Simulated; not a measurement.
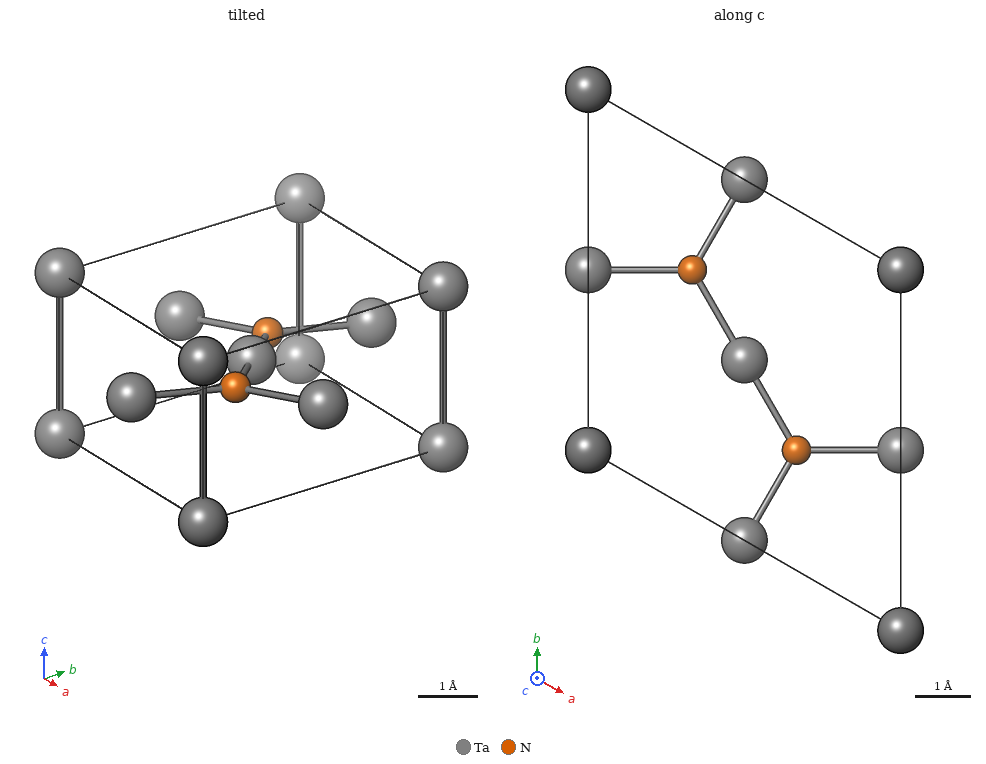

A ball-and-stick rendering, viewed slightly off an axis and along the c axis. The frame is the conventional unit cell; atoms at its boundary are shown with their periodic copies. Cell: a = 6.64 Å, b = 6.64 Å, c = 2.85 Å, α = 90.00°, β = 90.00°, γ = 120.00°.

The model was built from a random cell made by a generator, so it need not be a real form of the compound. Earlier steps of the study may have refined or changed the cell and positions. A calculation with the program used it as input.

Q: What is this?

A: The formula is Ta₂N. Its lattice is primitive hexagonal, its space group P6/mmm (No. 191). The cell has 6 atoms, namely 4 Ta, 2 N. N is surrounded by three Ta in a trigonal planar arrangement at about 1.9 Å. Ta takes two kinds of site: 3g with two Ta and two N in a distorted square planar arrangement (about 2.8 Å to Ta, 1.9 Å to N); 1a with two Ta in a linear arrangement at about 2.8 Å. Some metal-metal contacts may not be counted.

The numbers come from DFT PBE, scalar-relativistic, plane waves, PAW, using wavefunction cutoff 420 eV, k-point mesh 6×6×14, Gaussian smearing of 0.1 eV, no spin polarisation.

Q: Predict the gap.

A: No gap: in this calculation bands cross the Fermi level.

Q: What net charge does each kind of atom have (Bader)?

A: Ta -0.02 to +1.09 e; N -1.62 e.

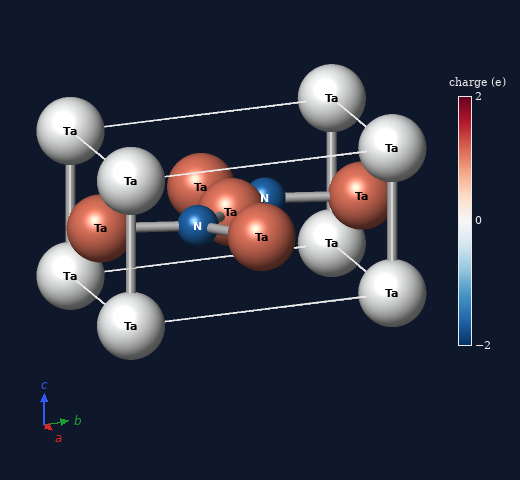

The atoms coloured by those charges. The run's cell of 6 atoms is drawn.

Q: Has the structure come to rest?

A: Yes. All forces vanish to within 0.01 eV/Å. The pressure is 0.0 GPa, close to zero.

Cost: the PBE single point behind this (6 atoms in its input) took 2.4 min of wall time on one thread of Intel Xeon Platinum 8259CL (Skylake/Cascade Lake), with a peak memory of 0.68 GiB. Command: `dft run input.yaml --threads 1 --pin off --max-ram 2560MiB --backend cpu --events-out ev --progress --plain --runs-dir out`. The host was shared with other jobs. The program was a development build.
